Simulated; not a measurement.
# Run report: BiSeBr, band-structure calculation (part 1 of 2)

BiSeBr (6 atoms in the cell), computed with DFT, r2SCAN+rVV10, plane waves, PAW, no spin polarisation.

The structure was built on a prototype by a generator; it need not be a known phase. The geometry comes from this level: r2scan-rvv10.

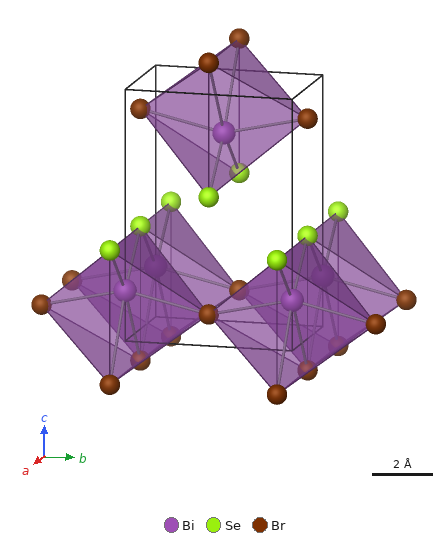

*The input geometry (polyhedral view of the cell of the calculation, seen slightly off an axis; polyhedra are completed across the faces of the cell).*

Summary:

| quantity | value |
| --- | --- |
| outcome | converged |
| space group (tolerance 0.01 Å) | Pmmn (59) |
| electrons treated | 76 |
| free energy | −41355.1314 eV |
| Fermi energy | 5.839 eV |
| band gap | 1.06 eV |
| pressure | −0.04 GPa |
| largest force (length of the vector) | 0.018 eV/Å |
| hardware | 2 threads of Arm Neoverse V2, 24 GiB of memory available, shared host |
| wall time | 48 s (CPU time 95 s) |
| peak memory | 1.3 GiB |

Spin–orbit coupling is left out, which matters for Bi.

The input:
```yaml
crystal:
  lattice:
    - [3.9263607575, 0.0, 0.0]
    - [0.0, 5.8294555482, 0.0]
    - [0.0, 0.0, 8.6722710833]
  atoms:
    - { symbol: Bi, position: [0.0, 0.0, 0.2008765092] }
    - { symbol: Bi, position: [0.5, 0.5, 0.7991234908] }
    - { symbol: Se, position: [0.0, 0.5, 0.5913193622] }
    - { symbol: Se, position: [0.5, 0.0, 0.4086806378] }
    - { symbol: Br, position: [0.5, 0.0, 0.8746273744] }
    - { symbol: Br, position: [0.0, 0.5, 0.1253726256] }
kpoints:
  mp_grid: { grid: [8, 6, 4] }
  band_path:
    path:
      - [0.0, 0.0, 0.0]
      - [0.5, 0.0, 0.0]
      - [0.5, 0.5, 0.0]
      - [0.0, 0.5, 0.0]
      - [0.0, 0.0, 0.5]
      - [0.5, 0.0, 0.5]
      - [0.5, 0.5, 0.5]
      - [0.0, 0.5, 0.5]
    npoints: 1
hamiltonian:
  xc: r2scan
  dispersion: rvv10
scf:
  occupations: { method: fermi_dirac, width: 0.03 }
  n_extra_bands: 5
output:
  forces: true
  stress: true
  eigenvalues: true
  write_density: true
  write_potential: true
  elf: true
  volumetric_format: npy
```

Launch command:
```bash
dft run input.yaml --threads 2 --pin off --max-ram 2211MiB --backend cpu --events-out ev --progress --plain --runs-dir out
```

The program's output:
```
scf.n_extra_bands = 5 over 38 filled bands (N_el = 76.0): the run solves 43 bands
Engine: dft, aarch64-unknown-linux-gnu
Pseudopotentials: kind: paw
Pseudopotential: Bi, paw, valence charge 15, recommended cutoff 500 eV (meta_gga), Bi.paw
Pseudopotential: Se, paw, valence charge 16, recommended cutoff 500 eV (meta_gga), Se.paw
Pseudopotential: Br, paw, valence charge 7, recommended cutoff 500 eV (meta_gga), Br.paw
Functional definition: r2SCAN+rVV10
  parameter k0 = 0.174
  parameter k1 = 0.065
  parameter a1 = 4.9479
  exchange = r2scan_x(k0 = k0, k1 = k1, a1 = a1)
  correlation = r2scan_c + rvv10(11.95, 0.0093)
Crystal: 6 atoms, lattice volume = 198.496 Å³
Basis set: ecut = 500 eV, 5061 PW (Γ), exchange–correlation on 144×192×288 points (64 copies of the dense FFT grid, shifted against one another)
Bands: 43, of which v1, the nominal top of the filled ones, is band 38 counted from 1 (37 counted from 0)
Symmetry: 8 space group operations
Space group: Pmmn (ITA 59), of the structure as read, at distance tolerance 5.8e-5 Å
k-points: 60 of 192
Non-local potential: Bi, projectors of the file, l = 0: 2, l = 1: 2, l = 2: 2, l = 3: 2
Non-local potential: Se, projectors of the file, l = 0: 2, l = 1: 2, l = 2: 3, l = 3: 1
Non-local potential: Br, projectors of the file, l = 0: 2, l = 1: 2, l = 2: 2
PAW form: soft (Blöchl's): semilocal exchange-correlation on the pseudo side does not see the compensation charge
rVV10 density: all electrons in the spheres
PAW frozen core: Bi, regenerated for the run's functional (the file was generated under x = pbe(κ = 0.804, μ = 0.2195149727645171), c = pbe(β = 0.06672455060314922))
PAW frozen core: Se, regenerated for the run's functional (the file was generated under x = pbe(κ = 0.804, μ = 0.2195149727645171), c = pbe(β = 0.06672455060314922))
PAW frozen core: Br, regenerated for the run's functional (the file was generated under x = pbe(κ = 0.804, μ = 0.2195149727645171), c = pbe(β = 0.06672455060314922))
PAW one-centre angular grid: Bi, 590 points (default); XC on 160 Gauss nodes
PAW one-centre angular grid: Se, 590 points (default); XC on 160 Gauss nodes
PAW one-centre angular grid: Br, 302 points (default); XC on 160 Gauss nodes
Initial density: superposition of atomic densities (neutral atoms: chi_scale 0, normalization atom), corrected by the library's trained network
Initial wavefunctions: pseudopotential atomic-orbital guess
Functional: x = r2scan, c = r2scan + rvv10(b = 11.95, C = 0.0093); τ floored in thin density (d = 2e-4 eV/Å³)
SCF iter   1: F=—  HF=-41355.108808 eV  |F-HF|=—  |Δ(HF+E_count)|=         —  Δρ=3.50e-3  dr2=3.65e-2  dr2_τ=1.73e-2  ethr=1.77e-3  ⟨swp⟩=8.6  Hψ=11484  notcnv=0
preconditioner: auto → Resta (q_TF=auto, 2.325 Å⁻¹)  ε∞=4.1  [insulator: Δε(μ)=1.090 eV  Ē_g=8.925 eV  σ=0.030 eV  W_gap=1.00  n_scr=44 (ndim 8)  ℏωp=15.8 eV  f_vac=0.065  D(μ)=0.00/eV (n_scr^D=0)  ε∞_Penn≈4.1]
SCF iter   2: F=—  HF=-41355.130214 eV  |F-HF|=—  |Δ(HF+E_count)|=   2.14e-2  Δρ=1.94e-3  dr2=9.26e-3  dr2_τ=3.73e-4  ethr=4.80e-5  ⟨swp⟩=2.1  Hψ=5592  notcnv=0  defer=54
SCF iter   3: F=—  HF=-41355.131449 eV  |F-HF|=—  |Δ(HF+E_count)|=   1.24e-3  Δρ=6.36e-4  dr2=1.46e-3  dr2_τ=5.60e-5  ethr=1.22e-5  ⟨swp⟩=3.0  Hψ=5012  notcnv=0  defer=54
SCF iter   4: F=—  HF=-41355.131342 eV  |F-HF|=—  |Δ(HF+E_count)|=   1.07e-4  Δρ=2.09e-4  dr2=1.40e-4  dr2_τ=3.33e-6  ethr=1.92e-6  ⟨swp⟩=2.0  Hψ=4806  notcnv=0  defer=54
SCF iter   5: F=—  HF=-41355.131367 eV  |F-HF|=—  |Δ(HF+E_count)|=   2.51e-5  Δρ=6.84e-5  dr2=1.91e-5  dr2_τ=4.16e-7  ethr=1.84e-7  ⟨swp⟩=2.1  Hψ=3362  notcnv=0  defer=54
SCF iter   6: F=—  HF=-41355.131398 eV  |F-HF|=—  |Δ(HF+E_count)|=   3.04e-5  Δρ=2.50e-5  dr2=1.98e-6  dr2_τ=3.46e-8  ethr=2.51e-8  ⟨swp⟩=2.0  Hψ=4794  notcnv=0  defer=54
SCF iter   7: F=—  HF=-41355.131399 eV  |F-HF|=—  |Δ(HF+E_count)|=   9.28e-7  Δρ=6.60e-6  dr2=1.32e-7  dr2_τ=4.51e-9  ethr=2.60e-9  ⟨swp⟩=2.0  Hψ=3605  notcnv=0  defer=54
SCF iter   8: F=-41355.131399 eV  HF=-41355.131399 eV  |F-HF|=1.95e-9  |Δ(HF+E_count)|=   5.61e-8  Δρ=1.79e-6  dr2=1.01e-8  dr2_τ=5.06e-10  ethr=1.32e-10  ⟨swp⟩=14.4  Hψ=20080  notcnv=0
SCF 1 converged in 8 iterations: F = -41355.131399 eV  dr2 = 1.01e-8
  greatest PAW one-centre occupation: 1.000 electrons in one spin orbital (limit 2), on the Se atom at site 3 (counted from 0), in its partial waves of l = 2
NSCF: frozen V_eff on 8 k-points
SCF converged after 8 iterations
Free energy (F): -41355.131399 eV
Harris-Foulkes:  -41355.131399 eV  (|F-HF|=1.95e-9)
Internal energy: -41355.131399 eV  (E = F + TS)
E sigma→0 (E₀):  -41355.131399 eV
Fermi energy:    5.839319 eV
--- Per-component energies (eV) ---
  E_band       = -1226.044657
  E_kinetic    = 1102.512335
  E_local      = -9959.143201  (includes V_loc(G=0)·N_el)
  E_nonlocal   = 75.562212
  E_hartree    = 4230.429897
  E_xc         = -966.524978
  E_vxc        = -749.812134  (∫ρ·V_xc dr)
  E_paw        = -29767.514837  (= ΣΔE_a)
  E_vpaw       = -199.403164  (= ΣTr[D̂ρ^β])
  E_aug_tail   = -0.000726  (compensation charges beyond the density's cutoff)
  E_vtau       = 43.381299  (kinetic-family band-sum trace: ∫τ·v_τ [+ j·A + Jᵃ·Aᵃ] dr)
  E_ewald      = -6068.357266
  E_core_change = -2.094834  (= ΣΔE_core)
  E_smearing   = -0.000000  (= −TS)
  E_closure    = 0.000000  (closes the sum)
  Σ components = -41355.131399   (vs F -41355.131399, Δ=0.00e0)
--- Forces (eV/Å), atoms counted from 1 ---
  atom   1  Bi    -0.00000000     0.00000000    -0.00688196
  atom   2  Bi     0.00000000    -0.00000000     0.00688196
  atom   3  Se    -0.00000000    -0.00000000    -0.00341455
  atom   4  Se     0.00000000     0.00000000     0.00341455
  atom   5  Br    -0.00000000    -0.00000000    -0.01812799
  atom   6  Br     0.00000000     0.00000000     0.01812799
  max |Σ_I F_I| component: 0.00e0 eV/Å
--- Stress (GPa, compression-positive) ---
       -0.026429      -0.000000      -0.000000
       -0.000000      -0.137011      -0.000000
       -0.000000      -0.000000       0.029983
  P = ⅓ Tr σ = -0.0445 GPa (-0.445 kbar)
--- Band table (eV; the first three rows and the last of 60) ---
  k-point 0: bands = ["-42.2705", "-42.2705", "-42.2649", "-42.2649", "-42.1589", "-42.1585", "-42.1348", "-42.1346", "-42.1097", "-42.1097", "-18.3826", "-18.3788", "-18.2972", "-18.2966", "-18.2945", "-18.2914", "-18.2390", "-18.2379", "-18.2209", "-18.2203", "-10.1470", "-9.6722", "-8.1635", "-8.0583", "-3.8416", "-3.7494", "0.2155", "1.1165", "2.0371", "2.7961", "3.1834", "3.4357", "3.5401", "3.9483", "3.9721", "4.0390", "4.1770", "5.0762", "7.6786", "7.8913", "9.3655", "9.4651", "9.4692"]
  k-point 1: bands = ["-42.2705", "-42.2705", "-42.2649", "-42.2649", "-42.1589", "-42.1585", "-42.1348", "-42.1346", "-42.1097", "-42.1097", "-18.3826", "-18.3788", "-18.2972", "-18.2966", "-18.2944", "-18.2914", "-18.2390", "-18.2380", "-18.2210", "-18.2203", "-10.1361", "-9.6837", "-8.2548", "-7.9623", "-3.9679", "-3.6022", "0.2428", "1.0587", "1.8752", "2.8546", "2.9365", "3.3863", "3.5035", "3.9475", "4.0714", "4.2677", "4.5605", "5.0528", "7.4616", "7.8154", "9.2409", "9.2535", "9.7153"]
  k-point 2: bands = ["-42.2705", "-42.2705", "-42.2649", "-42.2649", "-42.1589", "-42.1585", "-42.1348", "-42.1346", "-42.1097", "-42.1097", "-18.3826", "-18.3788", "-18.2972", "-18.2966", "-18.2943", "-18.2915", "-18.2389", "-18.2380", "-18.2210", "-18.2203", "-10.1246", "-9.6958", "-8.3060", "-7.9063", "-4.0296", "-3.5193", "0.2736", "0.9988", "1.7404", "2.7544", "2.9489", "3.2244", "3.5720", "3.9492", "4.1403", "4.5051", "4.8834", "5.0273", "7.2122", "7.7318", "9.1473", "9.1742", "9.8130"]
  k-point 59: bands = ["-42.2706", "-42.2706", "-42.2645", "-42.2645", "-42.1588", "-42.1588", "-42.1347", "-42.1347", "-42.1096", "-42.1096", "-18.3493", "-18.3493", "-18.3103", "-18.3103", "-18.2920", "-18.2920", "-18.2770", "-18.2770", "-18.1867", "-18.1867", "-9.6001", "-9.6001", "-6.8418", "-6.8418", "-5.6073", "-5.6073", "1.1928", "1.1928", "1.8954", "1.8954", "2.6813", "2.6813", "2.7199", "2.7199", "3.8784", "3.8784", "4.7399", "4.7399", "6.5405", "6.5405", "8.6944", "8.6944", "9.3462"]
```

File bands.tsv:
```
# k_distance	band_0	band_1	band_2	band_3	band_4	band_5	band_6	band_7	band_8	band_9	band_10	band_11	band_12	band_13	band_14	band_15	band_16	band_17	band_18	band_19	band_20	band_21	band_22	band_23	band_24	band_25	band_26	band_27	band_28	band_29	band_30	band_31	band_32	band_33	band_34	band_35	band_36	band_37	band_38	band_39	band_40	band_41	band_42
# fermi_ev = 5.839319
# lock_threshold_ev = 1e-6
# [0, 0, 0] at k_distance = 0.000000
# [0.5, 0, 0] at k_distance = 0.800128
# [0.5, 0.5, 0] at k_distance = 1.339045
# [0, 0.5, 0] at k_distance = 2.139174
# [0, 0, 0.5] at k_distance = 2.788529
# [0.5, 0, 0.5] at k_distance = 3.588657
# [0.5, 0.5, 0.5] at k_distance = 4.127574
# [0, 0.5, 0.5] at k_distance = 4.927702
# levels_relative_to = fermi_ev
# free_energy_ev = -41355.131399
# largest_residual_norms_ev = 6.843e-4 8.131e-4 6.360e-4 7.395e-4 8.531e-4 7.810e-4 6.787e-4 8.182e-4 6.792e-4 7.949e-4 4.955e-4 5.653e-4 5.248e-4 6.154e-4 4.696e-4 5.506e-4 5.233e-4 6.033e-4 5.386e-4 5.451e-4 1.597e-3 1.819e-3 1.203e-3 1.341e-3 2.393e-3 1.977e-3 1.108e-3 1.206e-3 1.795e-3 2.003e-3 1.421e-3 1.548e-3 1.408e-3 2.674e-3 2.766e-3 2.961e-3 2.567e-3 1.960e-3 1.453e-3 1.781e-3 1.729e-3 2.022e-3 1.551e-3
0.000000	-48.109850	-48.109769	-48.104265	-48.104187	-47.998247	-47.997862	-47.974085	-47.973880	-47.949057	-47.949043	-24.221900	-24.218080	-24.136502	-24.135900	-24.133786	-24.130709	-24.078314	-24.077260	-24.060259	-24.059659	-15.986305	-15.511568	-14.002818	-13.897666	-9.680965	-9.588684	-5.623839	-4.722773	-3.802176	-3.043189	-2.655920	-2.403597	-2.299220	-1.890970	-1.867191	-1.800369	-1.662338	-0.763090	1.839300	2.051967	3.526157	3.625771	3.629915
0.800128	-48.109891	-48.109891	-48.103815	-48.103815	-47.998147	-47.998147	-47.973978	-47.973978	-47.948954	-47.948954	-24.193060	-24.193060	-24.149434	-24.149434	-24.130473	-24.130473	-24.116448	-24.116448	-24.026044	-24.026044	-15.517429	-15.517429	-12.683547	-12.683547	-11.004707	-11.004707	-4.838207	-4.838207	-4.775405	-4.775405	-3.401868	-3.401868	-2.797900	-2.797900	-2.436626	-2.436626	-1.296407	-1.296407	2.676668	2.676668	2.884595	2.884595	3.724747
1.339045	-48.109891	-48.109891	-48.103815	-48.103815	-47.998145	-47.998145	-47.973980	-47.973980	-47.948953	-47.948953	-24.188622	-24.188622	-24.149604	-24.149604	-24.131403	-24.131403	-24.116207	-24.116207	-24.026033	-24.026033	-15.440661	-15.440661	-12.676189	-12.676189	-11.447109	-11.447109	-4.547933	-4.547933	-4.300195	-4.300195	-3.343558	-3.343558	-2.526323	-2.526323	-2.092228	-2.092228	-0.830111	-0.830111	0.521049	0.521049	2.518235	2.518235	3.622828
2.139174	-48.109810	-48.109810	-48.104226	-48.104226	-47.998054	-47.998054	-47.973983	-47.973983	-47.949049	-47.949049	-24.215798	-24.215798	-24.136361	-24.136361	-24.132898	-24.132898	-24.077774	-24.077774	-24.059820	-24.059820	-15.621371	-15.621371	-14.143645	-14.143645	-10.037462	-10.037462	-3.605515	-3.605515	-3.460341	-3.460341	-2.533283	-2.533283	-2.041146	-2.041146	-2.007689	-2.007689	-0.858539	-0.858539	1.012527	1.012527	2.199781	2.199781	3.321027
2.788529	-48.109849	-48.109769	-48.104265	-48.104187	-47.998247	-47.997862	-47.974085	-47.973880	-47.949057	-47.949043	-24.221886	-24.218083	-24.136493	-24.135907	-24.133663	-24.130828	-24.078236	-24.077330	-24.060316	-24.059596	-15.963956	-15.535134	-14.145280	-13.745606	-9.868966	-9.358577	-5.565685	-4.840491	-4.098904	-3.084969	-2.890432	-2.614925	-2.267368	-1.890139	-1.699028	-1.334243	-0.955964	-0.812006	1.372909	1.892463	3.307981	3.334882	3.973707
3.588657	-48.109891	-48.109891	-48.103815	-48.103815	-47.998147	-47.998147	-47.973978	-47.973978	-47.948954	-47.948954	-24.193055	-24.193055	-24.149441	-24.149441	-24.130470	-24.130470	-24.116457	-24.116457	-24.026043	-24.026043	-15.516046	-15.516046	-12.690700	-12.690700	-11.001181	-11.001181	-4.774137	-4.774137	-4.553262	-4.553262	-3.864996	-3.864996	-2.816914	-2.816914	-2.301434	-2.301434	-1.309468	-1.309468	2.934127	2.934127	2.963753	2.963753	3.553790
```
